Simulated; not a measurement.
Run report: TiCdO₃, band-structure calculation

- system: TiCdO₃ (5 atoms in the cell)
- method: DFT, r2SCAN, plane waves, PAW, no spin polarisation

The structure was built on a prototype by a generator; it need not be a known phase. The geometry comes from this level: r2SCAN (a point of a series of strains).

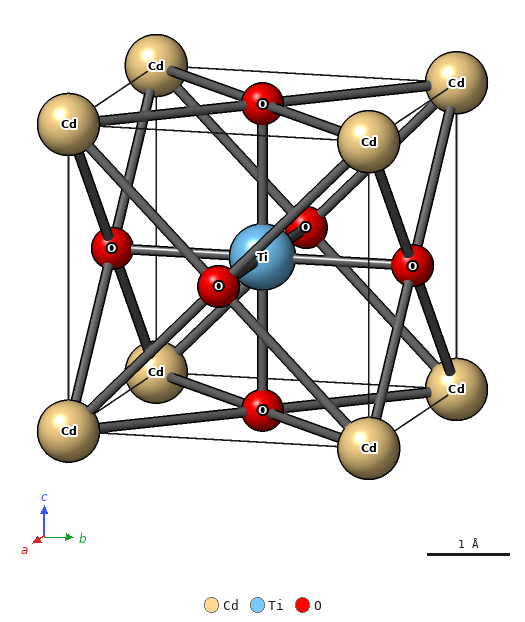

The structure as given in the input (ball-and-stick view of the cell of the calculation, seen slightly off an axis). An atom can appear more than once, as a periodic image.

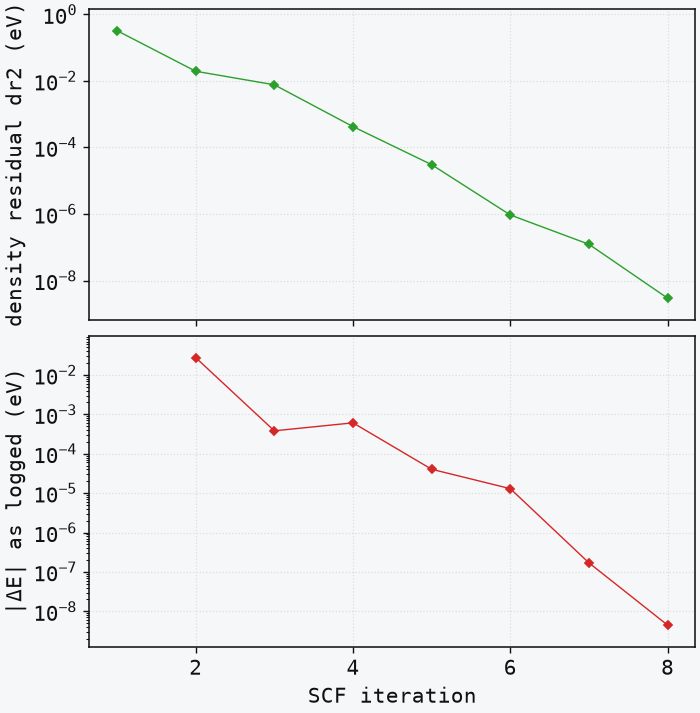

Convergence of the self-consistent field: density residual dr2 and size of the energy change against the SCF iteration. The residual falls at every step.

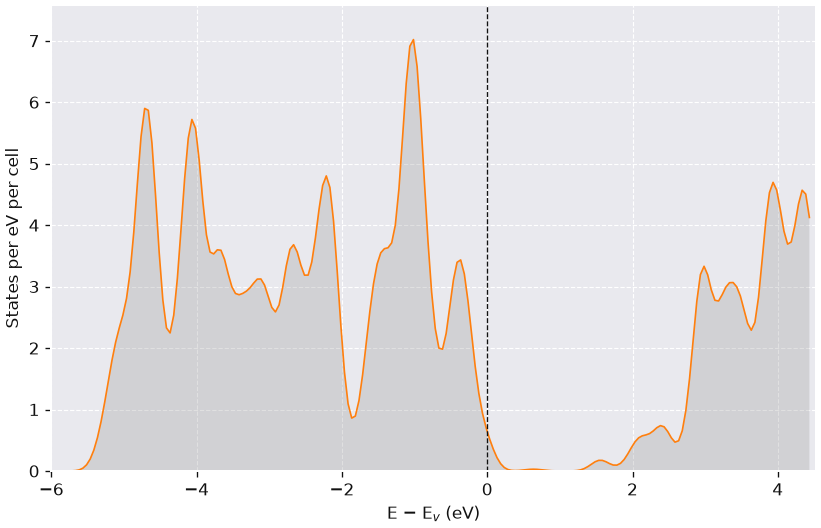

Density of states (the curve is built from the levels of the k mesh with Gaussians 0.3 eV wide, which also blur the band edges), with energies from the valence-band top. There is a gap of 0.64 eV on the k-point mesh. Small ripples come from the finite k-point mesh.

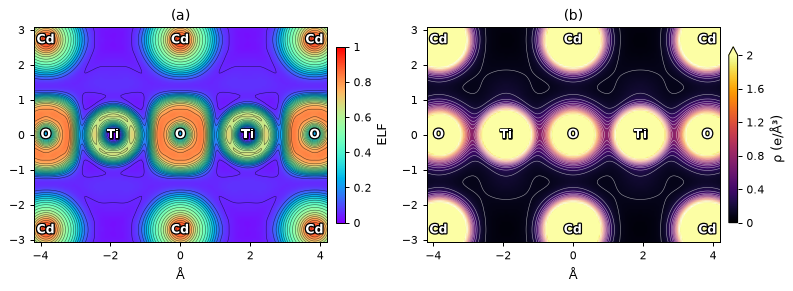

(a) electron localisation function; (b) valence charge density (pseudo) on the (101) plane of the conventional cell. Ti–O (1.92 Å): ρ at the midpoint is about 0.76 e/Å³; the ELF is about 0.20 at the midpoint. Away from the nuclei the density in this plane falls to 0.04 e/Å³ at its lowest. The strong features right at Cd and Ti lie inside the PAW spheres (semicore, d or f shells) and say nothing about bonding. Core electrons are frozen (PAW), so the fields are smoothed inside the atomic spheres.

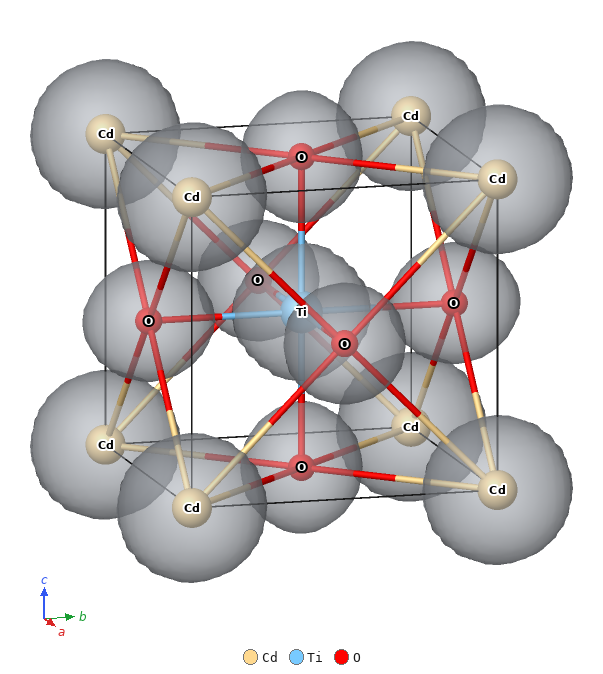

Isosurface of the valence electron density at 1 e/Å³ (grey), seen slightly off an axis. Sticks mark near contacts. The outline is the cell set on symmetry axes. At this value the density breaks into separate islands; it holds about 75 % of the electrons treated as valence (semicore included). It is pinched off along the Ti–O (1.92 Å) and Cd–O (2.72 Å) contacts. On the grid the lowest density along these lines, outside the cores, is 0.76 e/Å³ (Ti–O, 1.92 Å) and 0.15 e/Å³ (Cd–O, 2.72 Å).

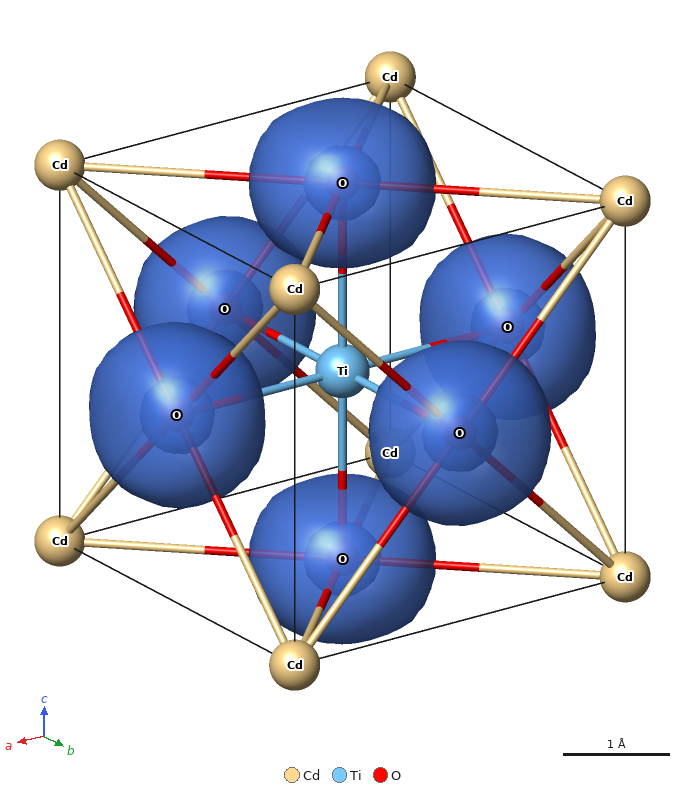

Isosurface of the electron localisation function at 0.7 (blue), seen at an oblique angle. Core shells and regions of very low density are left out. Sticks mark near contacts. The outline is the cell set on symmetry axes. Along the contacts the grid gives the following. Ti–O (1.92 Å): the ELF is about 0.20 at the midpoint.

The input and output of the run follow.

### The input
```yaml
crystal:
  lattice:
    - [3.8436752136, 0.0, 0.0]
    - [0.0, 3.8436752136, 0.0]
    - [0.0, 0.0, 3.8436752136]
  atoms:
    - { symbol: Cd, position: [0.0, 0.0, 0.0] }
    - { symbol: Ti, position: [0.5, 0.5, 0.5] }
    - { symbol: O, position: [0.5, 0.5, 0.0] }
    - { symbol: O, position: [0.5, 0.0, 0.5] }
    - { symbol: O, position: [0.0, 0.5, 0.5] }
kpoints:
  mp_grid: { grid: [6, 6, 6] }
  band_path:
    path:
      - [0.0, 0.0, 0.0]
      - [0.0, 0.5, 0.0]
      - [0.5, 0.5, 0.0]
      - [0.5, 0.5, 0.5]
      - [0.0, 0.5, 0.5]
    npoints: 1
hamiltonian:
  xc: r2scan
scf:
  occupations: { method: fermi_dirac, width: 0.02 }
  n_extra_bands: 5
output:
  forces: true
  stress: true
  eigenvalues: true
  write_density: true
  write_potential: true
  elf: true
  volumetric_format: npy
```

Command:
```bash
dft run input.yaml --threads 4 --pin off --max-ram 4608MiB --backend cpu --events-out ev --progress --plain --runs-dir out
```

### Output
```
scf.n_extra_bands = 5 over 25 filled bands (N_el = 50.0): the run solves 30 bands
Engine: dft, aarch64-unknown-linux-gnu
Pseudopotentials: kind: paw
Pseudopotential: Cd, paw, valence charge 20, recommended cutoff 500 eV (meta_gga), Cd.paw
Pseudopotential: Ti, paw, valence charge 12, recommended cutoff 500 eV (meta_gga), Ti.paw
Pseudopotential: O, paw, valence charge 6, recommended cutoff 500 eV (meta_gga), O.paw
Functional definition: r2SCAN
  parameter k0 = 0.174
  parameter k1 = 0.065
  parameter a1 = 4.9479
  exchange = r2scan_x(k0 = k0, k1 = k1, a1 = a1)
  correlation = r2scan_c
Crystal: 5 atoms, lattice volume = 56.786 Å³
Basis set: ecut = 500 eV, 1419 PW (Γ), exchange–correlation on 120×120×120 points (64 copies of the dense FFT grid, shifted against one another)
Bands: 30, of which v1, the nominal top of the filled ones, is band 25 counted from 1 (24 counted from 0)
Symmetry: 48 space group operations
Space group: Pm-3m (ITA 221), of the structure as read, at distance tolerance 3.8e-5 Å
k-points: 20 of 216
Non-local potential: Cd, projectors of the file, l = 0: 3, l = 1: 2, l = 2: 2, l = 3: 1
Non-local potential: Ti, projectors of the file, l = 0: 3, l = 1: 2, l = 2: 3, l = 3: 1
Non-local potential: O, projectors of the file, l = 0: 2, l = 1: 2, l = 2: 1
PAW form: soft (Blöchl's): semilocal exchange-correlation on the pseudo side does not see the compensation charge
PAW frozen core: Cd, regenerated for the run's functional (the file was generated under x = pbe(κ = 0.804, μ = 0.2195149727645171), c = pbe(β = 0.06672455060314922))
PAW frozen core: Ti, regenerated for the run's functional (the file was generated under x = pbe(κ = 0.804, μ = 0.2195149727645171), c = pbe(β = 0.06672455060314922))
PAW frozen core: O, regenerated for the run's functional (the file was generated under x = pbe(κ = 0.804, μ = 0.2195149727645171), c = pbe(β = 0.06672455060314922))
PAW one-centre angular grid: Cd, 590 points (default); XC on 160 Gauss nodes
PAW one-centre angular grid: Ti, 590 points (default); XC on 160 Gauss nodes
PAW one-centre angular grid: O, 302 points (default); XC on 160 Gauss nodes
Initial density: superposition of atomic densities (neutral atoms: chi_scale 0, normalization atom), corrected by the library's trained network
Initial wavefunctions: pseudopotential atomic-orbital guess
Functional: x = r2scan, c = r2scan; τ floored in thin density (d = 2e-4 eV/Å³)
SCF iter   1: F=—  HF=-12482.219324 eV  |F-HF|=—  |Δ(HF+E_count)|=         —  Δρ=2.29e-2  dr2=3.24e-1  dr2_τ=2.77e-1  ethr=1.77e-3  ⟨swp⟩=5.8  Hψ=2095  notcnv=0
preconditioner: auto → Resta (q_TF=auto, 2.671 Å⁻¹)  ε∞=7.3  [insulator: Δε(μ)=0.881 eV  Ē_g=11.443 eV  σ=0.020 eV  W_gap=1.00  n_scr=18 (ndim 8)  ℏωp=28.7 eV  f_vac=0.000  D(μ)=0.00/eV (n_scr^D=0)  ε∞_Penn≈7.3]
SCF iter   2: F=—  HF=-12482.246974 eV  |F-HF|=—  |Δ(HF+E_count)|=   2.76e-2  Δρ=8.81e-3  dr2=1.95e-2  dr2_τ=1.35e-2  ethr=6.49e-4  ⟨swp⟩=2.4  Hψ=1144  notcnv=0  defer=19
SCF iter   3: F=—  HF=-12482.247356 eV  |F-HF|=—  |Δ(HF+E_count)|=   3.82e-4  Δρ=4.50e-3  dr2=7.64e-3  dr2_τ=6.71e-4  ethr=3.89e-5  ⟨swp⟩=2.0  Hψ=850  notcnv=0  defer=19
SCF iter   4: F=—  HF=-12482.246746 eV  |F-HF|=—  |Δ(HF+E_count)|=   6.09e-4  Δρ=1.06e-3  dr2=4.23e-4  dr2_τ=5.80e-5  ethr=1.53e-5  ⟨swp⟩=2.0  Hψ=810  notcnv=0  defer=19
SCF iter   5: F=—  HF=-12482.246706 eV  |F-HF|=—  |Δ(HF+E_count)|=   4.04e-5  Δρ=2.11e-4  dr2=3.04e-5  dr2_τ=3.21e-6  ethr=8.45e-7  ⟨swp⟩=2.8  Hψ=971  notcnv=0  defer=19
SCF iter   6: F=—  HF=-12482.246719 eV  |F-HF|=—  |Δ(HF+E_count)|=   1.30e-5  Δρ=4.31e-5  dr2=9.34e-7  dr2_τ=9.63e-8  ethr=6.07e-8  ⟨swp⟩=2.1  Hψ=886  notcnv=0  defer=19
SCF iter   7: F=—  HF=-12482.246719 eV  |F-HF|=—  |Δ(HF+E_count)|=   1.70e-7  Δρ=1.42e-5  dr2=1.23e-7  dr2_τ=8.44e-9  ethr=2.00e-10  ⟨swp⟩=11.9  Hψ=4023  notcnv=0
SCF iter   8: F=-12482.246719 eV  HF=-12482.246719 eV  |F-HF|=1.91e-9  |Δ(HF+E_count)|=   4.46e-9  Δρ=2.65e-6  dr2=2.95e-9  dr2_τ=3.33e-10  ethr=2.00e-10  ⟨swp⟩=8.0  Hψ=3233  notcnv=0
SCF 1 converged in 8 iterations: F = -12482.246719 eV  dr2 = 2.95e-9
  greatest PAW one-centre occupation: 1.002 electrons in one spin orbital (limit 2), on the Cd atom at site 0 (counted from 0), in its partial waves of l = 1
NSCF: frozen V_eff on 5 k-points
SCF converged after 8 iterations
Free energy (F): -12482.246719 eV
Harris-Foulkes:  -12482.246719 eV  (|F-HF|=1.91e-9)
Internal energy: -12482.246719 eV  (E = F + TS)
E sigma→0 (E₀):  -12482.246719 eV
Fermi energy:    11.179380 eV
--- Per-component energies (eV) ---
  E_band       = -606.867595
  E_kinetic    = 1308.765768
  E_local      = -4526.664411  (includes V_loc(G=0)·N_el)
  E_nonlocal   = 181.014077
  E_hartree    = 1966.324809
  E_xc         = -482.638716
  E_vxc        = -696.756547  (∫ρ·V_xc dr)
  E_paw        = -5642.957085  (= ΣΔE_a)
  E_vpaw       = -852.329367  (= ΣTr[D̂ρ^β])
  E_aug_tail   = 0.003263  (compensation charges beyond the density's cutoff)
  E_vtau       = 46.451367  (kinetic-family band-sum trace: ∫τ·v_τ [+ j·A + Jᵃ·Aᵃ] dr)
  E_ewald      = -5285.180373
  E_core_change = -0.914051  (= ΣΔE_core)
  E_smearing   = -0.000000  (= −TS)
  E_closure    = 0.000000  (closes the sum)
  Σ components = -12482.246719   (vs F -12482.246719, Δ=0.00e0)
--- Forces (eV/Å), atoms counted from 1 ---
  atom   1  Cd    -0.00000000     0.00000000     0.00000000
  atom   2  Ti     0.00000000    -0.00000000     0.00000000
  atom   3  O      0.00000000     0.00000000    -0.00000000
  atom   4  O      0.00000000    -0.00000000     0.00000000
  atom   5  O      0.00000000     0.00000000     0.00000000
  max |Σ_I F_I| component: 4.65e-29 eV/Å
--- Stress (GPa, compression-positive) ---
        0.037070       0.000000       0.000000
        0.000000       0.037070       0.000000
       -0.000000       0.000000       0.037070
  P = ⅓ Tr σ = 0.0371 GPa (0.371 kbar)
--- Band table (eV; the first three rows and the last of 20) ---
  k-point 0: bands = ["-93.4636", "-53.6454", "-53.6454", "-53.6454", "-47.8420", "-23.0484", "-23.0484", "-23.0484", "-8.0614", "-6.8895", "-6.8895", "3.1138", "3.1138", "3.1910", "3.1910", "3.1910", "7.2723", "7.2723", "7.2723", "9.5181", "9.5181", "9.5181", "10.1720", "10.1720", "10.1720", "11.4797", "13.2874", "13.2874", "13.2874", "15.6764"]
  k-point 1: bands = ["-93.4635", "-53.6456", "-53.6454", "-53.6454", "-47.8416", "-23.0728", "-23.0475", "-23.0475", "-7.9382", "-6.8771", "-6.8177", "3.0573", "3.1311", "3.1311", "3.1508", "3.1946", "6.8916", "7.3916", "7.3916", "9.0356", "9.2823", "9.2823", "9.5120", "10.0825", "10.0825", "12.3995", "13.2846", "13.8074", "13.8074", "15.6770"]
  k-point 2: bands = ["-93.4635", "-53.6461", "-53.6454", "-53.6454", "-47.8407", "-23.1210", "-23.0458", "-23.0458", "-7.7104", "-6.8521", "-6.6361", "2.9453", "3.0186", "3.0186", "3.2018", "3.2264", "6.3028", "7.5037", "7.6684", "7.6684", "8.7323", "8.7323", "9.5006", "10.1137", "10.1137", "13.2789", "14.0050", "14.6996", "14.6996", "15.6778"]
  k-point 19: bands = ["-93.4635", "-53.6461", "-53.6461", "-53.6461", "-47.8368", "-23.1363", "-23.1363", "-23.1363", "-6.4179", "-6.4179", "-6.4179", "3.2721", "3.2721", "3.2721", "3.2990", "3.2990", "5.6654", "5.6654", "5.6654", "5.9605", "6.1999", "6.1999", "10.7658", "10.7658", "10.7658", "12.7032", "15.6926", "15.6926", "15.6926", "20.0622"]
```

### File bands.tsv
```
# k_distance	band_0	band_1	band_2	band_3	band_4	band_5	band_6	band_7	band_8	band_9	band_10	band_11	band_12	band_13	band_14	band_15	band_16	band_17	band_18	band_19	band_20	band_21	band_22	band_23	band_24	band_25	band_26	band_27	band_28	band_29
# fermi_ev = 11.179380
# lock_threshold_ev = 1e-6
# [0, 0, 0] at k_distance = 0.000000
# [0, 0.5, 0] at k_distance = 0.817341
# [0.5, 0.5, 0] at k_distance = 1.634682
# [0.5, 0.5, 0.5] at k_distance = 2.452022
# [0, 0.5, 0.5] at k_distance = 3.269363
# levels_relative_to = fermi_ev
# free_energy_ev = -12482.246719
# largest_residual_norms_ev = 3.247e-4 2.098e-4 2.172e-4 2.305e-4 1.857e-4 4.414e-4 4.891e-4 5.377e-4 1.548e-4 1.832e-4 8.372e-4 6.797e-4 7.718e-4 8.100e-4 7.784e-4 6.997e-4 2.788e-4 3.821e-4 4.316e-4 6.551e-4 9.352e-4 1.038e-3 1.309e-3 8.706e-4 7.842e-4 1.202e-3 1.305e-3 3.424e-3 2.414e-3 1.898e-3
0.000000	-104.642931	-64.824815	-64.824815	-64.824815	-59.021419	-34.227772	-34.227772	-34.227772	-19.240776	-18.068911	-18.068911	-8.065566	-8.065566	-7.988402	-7.988402	-7.988402	-3.907037	-3.907037	-3.907037	-1.661308	-1.661308	-1.661308	-1.007388	-1.007388	-1.007388	0.300302	2.108016	2.108016	2.108016	4.496991
0.817341	-104.642913	-64.825636	-64.824755	-64.824755	-59.019634	-34.324217	-34.224241	-34.224241	-18.788384	-18.018839	-17.700662	-8.289523	-8.213848	-8.213848	-7.973920	-7.914282	-5.108867	-4.330337	-3.292185	-3.292185	-2.785040	-2.785040	-1.684088	-1.019708	-1.019708	2.096696	3.932131	3.932131	4.082873	4.498834
1.634682	-104.642906	-64.825567	-64.825567	-64.824700	-59.017901	-34.319659	-34.319659	-34.220632	-18.410566	-17.611889	-17.611889	-8.321404	-8.220641	-8.220641	-7.988710	-7.910762	-5.670053	-5.032071	-4.996974	-2.888410	-2.888410	-2.664428	-2.664428	-2.203036	-0.334822	3.550059	3.954514	3.954514	5.054143	5.637205
2.452022	-104.642896	-64.825507	-64.825507	-64.825507	-59.016163	-34.315701	-34.315701	-34.315701	-17.597326	-17.597326	-17.597326	-7.907290	-7.907290	-7.907290	-7.880332	-7.880332	-5.513972	-5.513972	-5.513972	-5.218899	-4.979464	-4.979464	-0.413532	-0.413532	-0.413532	1.523858	4.513200	4.513200	4.513200	8.882853
3.269363	-104.642906	-64.825567	-64.825567	-64.824700	-59.017901	-34.319659	-34.319659	-34.220632	-18.410566	-17.611889	-17.611889	-8.321404	-8.220641	-8.220641	-7.988710	-7.910762	-5.670053	-5.032071	-4.996974	-2.888410	-2.888410	-2.664428	-2.664428	-2.203036	-0.334822	3.550059	3.954514	3.954514	5.054143	5.637205
```

### File rho_z.tsv
```
# z_ang	rho[e/angstrom^3]
# format = dft-planar-average/11
# lattice	3.843675214	0.000000000	0.000000000
# lattice	0.000000000	3.843675214	0.000000000
# lattice	0.000000000	0.000000000	3.843675214
# sites	5
# site	48	0.000000000	0.000000000	0.000000000
# site	22	1.921837607	1.921837607	1.921837607
# site	8	1.921837607	1.921837607	0.000000000
# site	8	1.921837607	0.000000000	1.921837607
# site	8	0.000000000	1.921837607	1.921837607
0.000000	1.861777e0
0.128123	1.749188e0
0.256245	1.450589e0
0.384368	1.066242e0
0.512490	7.079552e-1
0.640613	4.465535e-1
0.768735	2.931998e-1
0.896858	2.259028e-1
1.024980	2.225476e-1
1.153103	2.813920e-1
1.281225	4.219412e-1
1.409348	6.649287e-1
1.537470	9.941440e-1
1.665593	1.333099e0
1.793715	1.582494e0
1.921838	1.672905e0
2.049960	1.582494e0
2.178083	1.333099e0
2.306205	9.941440e-1
2.434328	6.649287e-1
2.562450	4.219412e-1
2.690573	2.813920e-1
2.818695	2.225476e-1
2.946818	2.259028e-1
3.074940	2.931998e-1
3.203063	4.465535e-1
3.331185	7.079552e-1
3.459308	1.066242e0
3.587430	1.450589e0
3.715553	1.749188e0
```

### File v_z.tsv
```
# z_ang	v_es[eV]	v_tot[eV]
# format = dft-planar-average/11
# xc	r2scan
# density_cutoff_ev	2000
# datasets	Cd=:simpson_from_first_knot:soft:shift=0	Ti=:simpson_from_first_knot:soft:shift=0	O=:simpson_from_first_knot:soft:shift=0
# lattice	3.843675214	0.000000000	0.000000000
# lattice	0.000000000	3.843675214	0.000000000
# lattice	0.000000000	0.000000000	3.843675214
# sites	5
# site	48	0.000000000	0.000000000	0.000000000
# site	22	1.921837607	1.921837607	1.921837607
# site	8	1.921837607	1.921837607	0.000000000
# site	8	1.921837607	0.000000000	1.921837607
# site	8	0.000000000	1.921837607	1.921837607
0.000000	4.149147e0	-9.467383e0
0.128123	4.503095e0	-8.952211e0
0.256245	5.458403e0	-7.584603e0
0.384368	6.820834e0	-5.461696e0
0.512490	8.387365e0	-2.923905e0
0.640613	9.967259e0	-3.044999e-1
0.768735	1.105224e1	1.677496e0
0.896858	1.161290e1	2.718397e0
1.024980	1.161032e1	2.507288e0
1.153103	1.091555e1	1.035564e0
1.281225	9.181626e0	-1.838904e0
1.409348	6.469717e0	-5.977711e0
1.537470	3.802386e0	-9.978429e0
1.665593	1.583210e0	-1.315869e1
1.793715	7.744370e-2	-1.513210e1
1.921838	-4.632464e-1	-1.581885e1
2.049960	7.744370e-2	-1.513210e1
2.178083	1.583210e0	-1.315869e1
2.306205	3.802386e0	-9.978429e0
2.434328	6.469717e0	-5.977711e0
2.562450	9.181626e0	-1.838904e0
2.690573	1.091555e1	1.035564e0
2.818695	1.161032e1	2.507288e0
2.946818	1.161290e1	2.718397e0
3.074940	1.105224e1	1.677496e0
3.203063	9.967259e0	-3.044999e-1
3.331185	8.387365e0	-2.923905e0
3.459308	6.820834e0	-5.461696e0
3.587430	5.458403e0	-7.584603e0
3.715553	4.503095e0	-8.952211e0
```

### Key numbers

```tsv
quantity	value
outcome	converged
space group (tolerance 0.01 Å)	Pm-3m (221)
electrons treated	50
free energy	−12482.2467 eV
Fermi energy	11.179 eV
band gap	0.64 eV
pressure	0.04 GPa
largest force (length of the vector)	under 0.001 eV/Å
hardware	4 threads of Arm Neoverse V1, 24 GiB of memory available, shared host
wall time	2.4 s (CPU time 8.3 s)
peak memory	0.49 GiB
```
